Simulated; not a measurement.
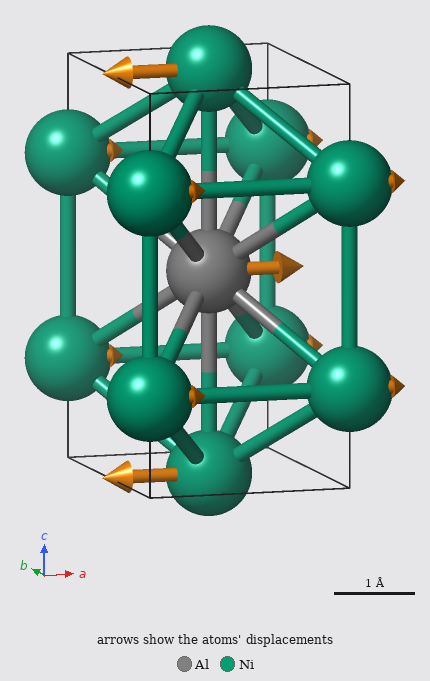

One vibrational mode of crystalline AlNi3 (a generated structure) at the zone centre. The orange arrows are the displacements of the atoms (eigenvector over the root of the mass), of arbitrary overall length and sign. A ball-and-stick model of the cell of the calculation, seen slightly off an axis.

The calculation used DFT PBE, scalar-relativistic, plane waves, PAW.

The input:
```yaml
crystal:
  lattice:
    - [2.6234363628, 0.0, 0.0]
    - [0.0, 3.4094859037, 0.0]
    - [0.0, 0.0, 5.1281653321]
  atoms:
    - { symbol: Al, position: [0.5, 0.5, 0.5] }
    - { symbol: Ni, position: [0.0, 0.0, 0.7537567021] }
    - { symbol: Ni, position: [0.0, 0.0, 0.2462432979] }
    - { symbol: Ni, position: [0.5, 0.5, 0.0] }
basis:
  ecutwfc: 420
kpoints:
  mp_grid: { grid: [20, 14, 10] }
hamiltonian:
  xc: pbe
scf:
  occupations: { method: fermi_dirac, width: 0.15 }
output:
  eigenvalues: true
phonons:
  method: dfpt
  eigenvectors: true
  qmesh: [4, 2, 1]
  temperatures: { t_max: 1000, t_step: 100 }
  qpath:
    path:
      - [[0.0, 0.0, 0.0], [0.5, 0.0, 0.0], [0.5, 0.5, 0.0], [0.0, 0.5, 0.0], [0.0, 0.0, 0.0], [0.0, 0.0, 0.5], [0.5, 0.0, 0.5], [0.5, 0.5, 0.5], [0.0, 0.5, 0.5], [0.0, 0.0, 0.5]]
      - [[0.5, 0.0, 0.0], [0.5, 0.0, 0.5]]
      - [[0.0, 0.5, 0.0], [0.0, 0.5, 0.5]]
      - [[0.5, 0.5, 0.0], [0.5, 0.5, 0.5]]
    npoints: 8
```

Launched with:
```bash
dft run input.yaml --threads 4 --pin off --max-ram 8192MiB --backend cpu --events-out ev --progress --plain --runs-dir out
```

The frequencies depend somewhat on the k-mesh and the smearing.

Question: What mode is this, and where does it lie in the spectrum?

Answer: This is the B₃u mode at 5.46 THz, optical level 2 of 9, counted from below, infrared-active by symmetry. The Ni (1f) sublattice moves against the Al and Ni (2q) sublattices, along a; the kinetic energy is shared as Ni 78 %, Al 22 %. The crystal is a metal, so free carriers screen the infrared response.

Limits of the set-up: an element that often carries a moment was run without spin polarisation.

The PBE phonon run behind this took 68 min of wall time on 4 threads of AMD EPYC (Zen 3), with a peak memory of 4.3 GiB. The host was shared, so the time is rough. The program was a development build.
